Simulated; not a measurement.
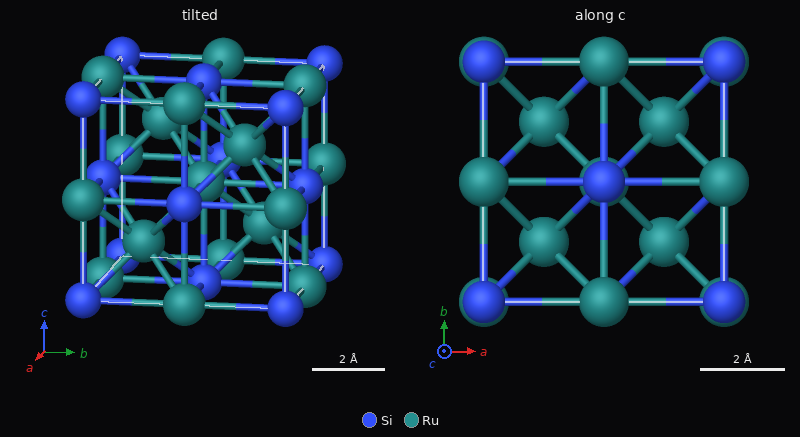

The image is a ball-and-stick drawing of a crystal, viewed slightly off an axis and along the c axis. The box is the conventional unit cell; atoms on or close to its faces, edges and corners are drawn wherever they repeat. Cell: a = 5.74 Å, b = 5.74 Å, c = 5.74 Å, α = 90.00°, β = 90.00°, γ = 90.00°.

The structure was taken from a random cell made by a generator, so it need not be a real form of the compound. Earlier steps of the study may have refined or changed the cell and positions. An electronic-structure calculation with the program was run on it.

### Explain the picture.

Formula: SiRu2. Space group: F-43m (No. 216). Lattice: face-centred cubic. With Z = 4, the cell contains 4 Si, 8 Ru. Each Si atom is coordinated by ten Ru at about 2.5 to 2.9 Å. Ru takes two kinds of site: 4d with four Si and four Ru in a cubic arrangement (about 2.5 Å to Si, 2.5 Å to Ru); 4b with six Si and four Ru (about 2.9 Å to Si, 2.5 Å to Ru). The bonds build a three-dimensional framework.

Run with DFT PBE, scalar-relativistic, plane waves, PAW and these settings: plane waves up to 420 eV, k-points about 0.14 Å⁻¹ apart, Gaussian smearing of 0.1 eV, no spin polarisation.

### Is it conducting or gapped at this level?

No gap: in this calculation bands cross the Fermi level.

### How are the electrons shared out in a Bader analysis?

Si +0.43 e; Ru -0.50 to +0.07 e.

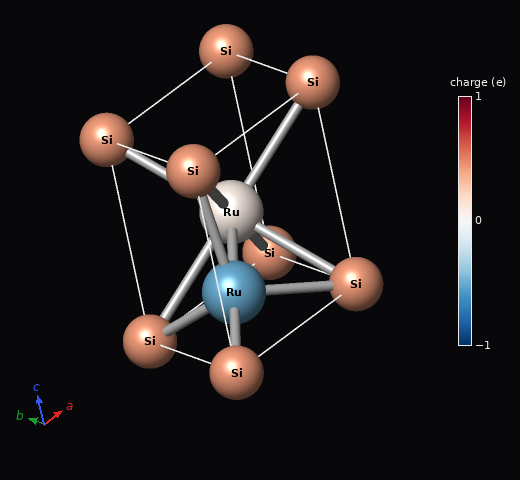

The atoms coloured by those charges. The run's cell of 3 atoms is drawn, so axes and origin can differ from the first picture.

### Has the structure come to rest?

Yes. All forces vanish to within 0.01 eV/Å. The pressure is 0.0 GPa, close to zero.

Time and hardware: the PBE single point behind this (3 atoms in its input) needed 41 s of wall time on one thread of Intel Xeon Platinum 8488C (Sapphire Rapids), with a peak memory of 0.48 GiB. Launch command: `dft run input.yaml --threads 1 --pin off --max-ram 2560MiB --backend cpu --events-out ev --progress --plain --runs-dir out`. The host was shared, and the program was a development build.
